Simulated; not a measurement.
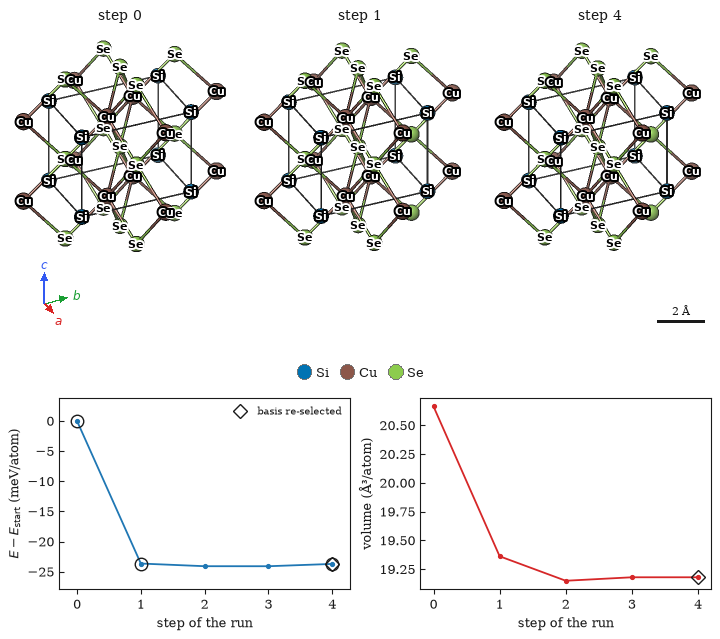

Frames of a relaxation of a crystal of Cu$_{2}$SiSe$_{3}$ (built on the YB2Ru3-191 type type), marked on the history of the run. The picture is a ball-and-stick view of the cell of the calculation, seen slightly off an axis.

Computed with DFT, PBEsol, plane waves, PAW.

Input file:
```yaml
crystal:
  lattice:
    - [6.3778703, 0.0, 0.0]
    - [-3.18893515, 5.52339771, 0.0]
    - [0.0, 0.0, 3.51958776]
  atoms:
    - { symbol: Si, position: [0.0, 0.0, 0.0] }
    - { symbol: Cu, position: [0.33333333, 0.66666667, 0.0] }
    - { symbol: Cu, position: [0.66666667, 0.33333333, 0.0] }
    - { symbol: Se, position: [0.5, 0.0, 0.5] }
    - { symbol: Se, position: [0.0, 0.5, 0.5] }
    - { symbol: Se, position: [0.5, 0.5, 0.5] }
kpoints:
  mp_grid: { grid: [6, 6, 6] }
hamiltonian:
  xc: pbesol
scf:
  occupations: { method: fermi_dirac, width: 0.03 }
relax:
  f_tol: 0.01
  cell: {}
  max_steps: 120
```

Command:
```bash
dft run input.yaml --threads 2 --pin off --max-ram 2211MiB --backend cpu --events-out ev --progress --plain --runs-dir out
```

**Describe the path.**

No atom moves by more than 0.005 Å relative to the cell. The drawn cell changes as follows: a = b 6.378 → 6.193 Å (−2.9 %), c 3.520 → 3.465 Å (−1.5 %); the volume changes by −7.2 %. Some distances before and after: Cu2–Se4 2.547 → 2.489 Å. The space group stays P6/mmm (No. 191). After 3 accepted moves (4 points after the start) the energy has fallen by 23.7 meV per atom. All forces vanish by symmetry, so only the cell relaxes. The pressure goes from −4.84 to 0.01 GPa. The SCF was repeated once at an unchanged geometry on a basis and grid sized afresh for the cell, which shifted the energy by 0.4 meV per atom at most. The run took 7.6 s on 2 threads of AMD EPYC 9R45 96-Core Processor (Zen 5), with other jobs on the host, peak memory 0.59 GiB. Energy changes below include the shifts from bases selected anew. From step 0 to 1: volume −6.3 %, energy −23.6 meV per atom. From step 1 to 4: volume −0.9 %, energy −0.1 meV per atom.
